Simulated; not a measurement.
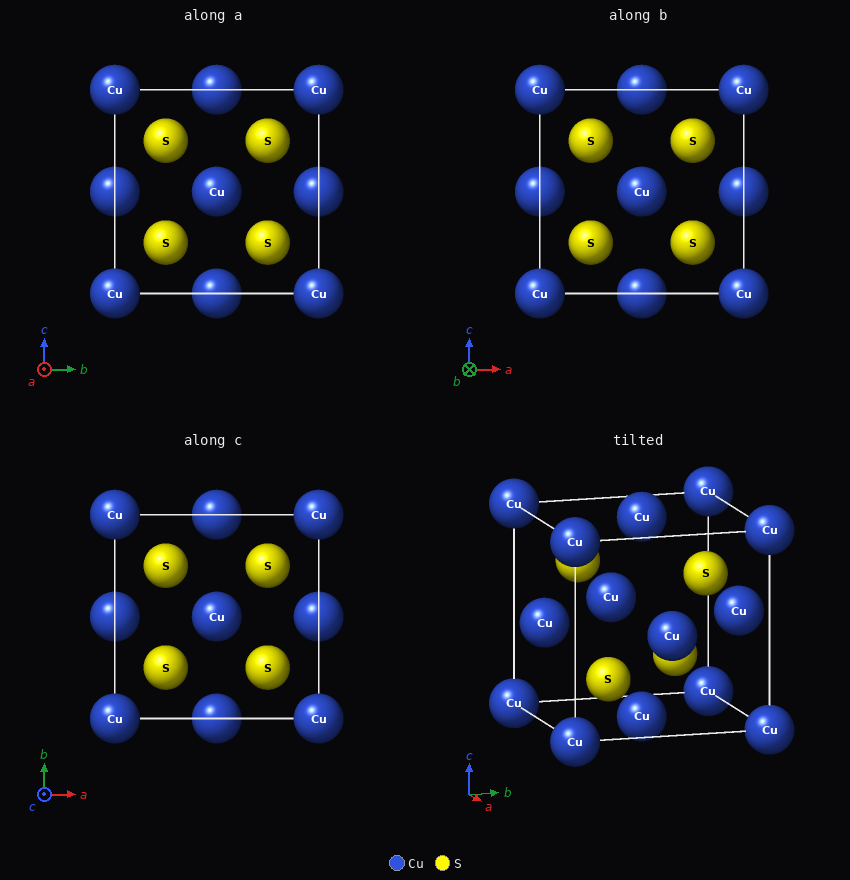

Drawn in the spheres-only manner and seen along the a axis, along the b axis, along the c axis and slightly off an axis. One conventional unit cell is outlined, and atoms on its boundary appear in each equivalent place.

Lattice parameters: a = 5.1646 Å, b = 5.1646 Å, c = 5.1646 Å, α = 90.000°, β = 90.000°, γ = 90.000°.

Express the structure as a CIF in P1 with every atom of the cell.

```cif
data_structure
_symmetry_space_group_name_H-M 'P 1'
_symmetry_Int_Tables_number 1
_cell_length_a 5.1646
_cell_length_b 5.1646
_cell_length_c 5.1646
_cell_angle_alpha 90.000
_cell_angle_beta 90.000
_cell_angle_gamma 90.000
_cell_volume 137.76
loop_
_atom_site_label
_atom_site_type_symbol
_atom_site_fract_x
_atom_site_fract_y
_atom_site_fract_z
_atom_site_occupancy
Cu1 Cu 0.0000 0.0000 0.0000 1
S1 S 0.2500 0.2500 0.7500 1
Cu2 Cu 0.0000 0.5000 0.5000 1
S2 S 0.2500 0.7500 0.2500 1
Cu3 Cu 0.5000 0.0000 0.5000 1
S3 S 0.7500 0.2500 0.2500 1
Cu4 Cu 0.5000 0.5000 0.0000 1
S4 S 0.7500 0.7500 0.7500 1
```

Its origin is a structure type filled with these elements by a generator (whether the compound takes this form wasn't checked). Earlier steps of the study, as a rule a relaxation of our own, may have changed the cell and positions, so they can lie some per cent off the listed ones. It went into a calculation with the program.

Timing: the run behind this (2 atoms in its input, 3 SCF iterations) took 41 s (wall time) on 2 threads of Arm Neoverse V2, with a peak memory of 0.48 GiB. The command was `dft run input.yaml --threads 2 --pin off --max-ram 2662MiB --backend cpu --events-out ev --progress --plain --runs-dir out`. The host was shared, and the program was a development build.
